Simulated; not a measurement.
System: rocksalt GaN, space group Fm-3m (No. 225), 2 atoms in the primitive cell; at the first point, cubic a = 4.220 Å, relaxed at zero pressure beforehand. The cell is squeezed uniformly and kept in this structure, whether or not it stays the stable one. Computed with an electronic-structure code: PBEsol, all-electron LAPW, no spin polarisation, no spin-orbit coupling, 17×17×17 k mesh.

> How will the gap change from 0.1 GPa to 513 GPa?

The gap grows from 0.61 eV at 0.1 GPa to 5.46 eV at 513 GPa.

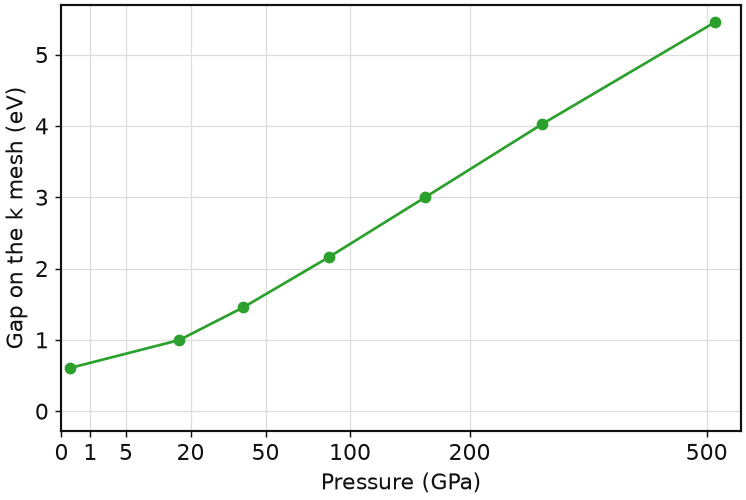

Smallest gap on the k mesh (the pressure axis goes as the square root).

| pressure | gap (eV) | V/V0 |
| --- | --- | --- |
| 0.1 GPa | 0.61 | 1.00 |
| 17 GPa | 1.00 | 0.94 |
| 40 GPa | 1.46 | 0.88 |
| 86 GPa | 2.16 | 0.80 |
| 159 GPa | 3.00 | 0.72 |
| 278 GPa | 4.03 | 0.64 |
| 513 GPa | 5.46 | 0.55 |

LDA, GGA and most meta-GGA functionals understate gaps. The usual form of GaN is wurtzite. A mesh with an odd division misses points of the zone boundary, where band edges can lie.

Cost: 7 timed runs behind this (inputs of 2 atoms) took 25 to 30 s of wall time each (median 26 s), on one thread of Arm Neoverse V1. The hosts were shared, so the times are rough. The program was a development build.
